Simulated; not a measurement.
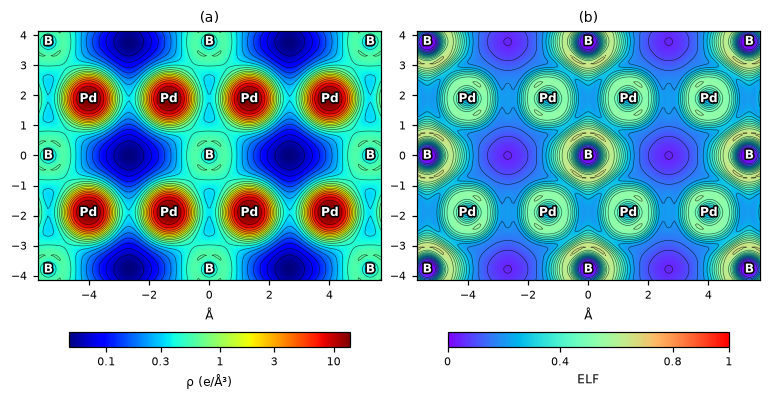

Figure 1: BPd₂. (a) valence pseudo-density; (b) ELF on the (011) plane of the conventional cell.

Space group Fm-3m; started from the fluorite_225 prototype, which need not be the ambient phase; computed without spin polarisation.

Method: DFT PBE, scalar-relativistic, plane waves, PAW.

The density is the valence pseudo-density of a PAW calculation; it isn't the true density close to the nuclei.

Input file:

```
crystal:
  lattice:
    - [0.0, 2.6779360972, 2.6779360972]
    - [2.6779360972, 0.0, 2.6779360972]
    - [2.6779360972, 2.6779360972, 0.0]
  atoms:
    - { symbol: B, position: [0.0, 0.0, 0.0] }
    - { symbol: Pd, position: [0.25, 0.25, 0.25] }
    - { symbol: Pd, position: [0.75, 0.75, 0.75] }
basis:
  ecutwfc: 420
kpoints:
  mp_grid: { grid: [16, 16, 16] }
hamiltonian:
  xc: pbe
scf:
  occupations: { method: gaussian, width: 0.1 }
output:
  forces: true
  stress: true
  eigenvalues: true
  write_density: true
  write_potential: true
  elf: true
  volumetric_format: npy
relax:
  adjacent_minimum: "off"
  f_tol: 0.01
  max_steps: 80
  cell: { stress_tol: 0.05 }
```

Launched as:

```sh
dft run input.yaml --threads 1 --pin off --max-ram 2560MiB --backend cpu --events-out ev --progress --plain --runs-dir out
```

Below, planes, directions and counts refer to the conventional cell (a = 5.36 Å, b = 5.36 Å, c = 5.36 Å, α = 90.00°, β = 90.00°, γ = 90.00°).

The fields are those of the relaxed geometry.

What does the map show?

Answer.
- Atoms in the plane: B and Pd.
- B–Pd (2.32 Å): ρ at the midpoint is about 0.51 e/Å³, with its minimum of 0.44 e/Å³ about 1.0 Å from B; the ELF peaks at about 0.65 in the valence shell of B, 0.7 Å from its nucleus, and drops to about 0.30 between the two atoms.
- Between the atoms the lowest density in this plane is 0.05 e/Å³.
- The features right at Pd lie inside the PAW spheres, where the map follows smoothed inner orbitals and isn't to be read closely.

Run time: a run of the PBE cell relaxation behind this (3 atoms in its input) took 22 s on one thread of Arm Neoverse V1, with a peak memory of 0.39 GiB. The host was shared, so the time is rough. The program was a development build.
